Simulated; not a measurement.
One cell, run at 4 values of the k-point mesh.
System: N (Fd-3m, 2 atoms in the cell).
Method: DFT, PBE, PAW with the program's default frozen-core files, scalar-relativistic; cutoff 420 eV, Fermi–Dirac smearing of 0.08 eV.
ΔE is the free energy less its value at the densest setting, 18×18×18.
Dashed lines or grey bands mark the tolerance: 1 meV/atom.
On logarithmic panels, open markers lie below the reference value and filled ones above.
Values: 4×4×4, 6×6×6, 10×10×10 and 18×18×18.

How do the results converge (to 1 meV/atom)?

Answer. The free energy at the last setting but one, 10×10×10, is still more than 1 meV/atom from the densest setting's value, so the scan doesn't show it converged. It is off by 100 meV/atom at 4×4×4, 5.4 meV/atom at 6×6×6 and 3 meV/atom at 10×10×10.

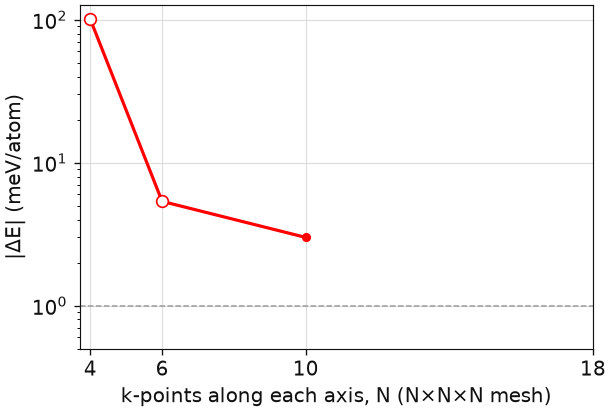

Run times: 4 timed runs behind this (inputs of 2 atoms) took 0.66 to 2.6 s of wall time each, on one thread (processor not recorded). The program was a development build.
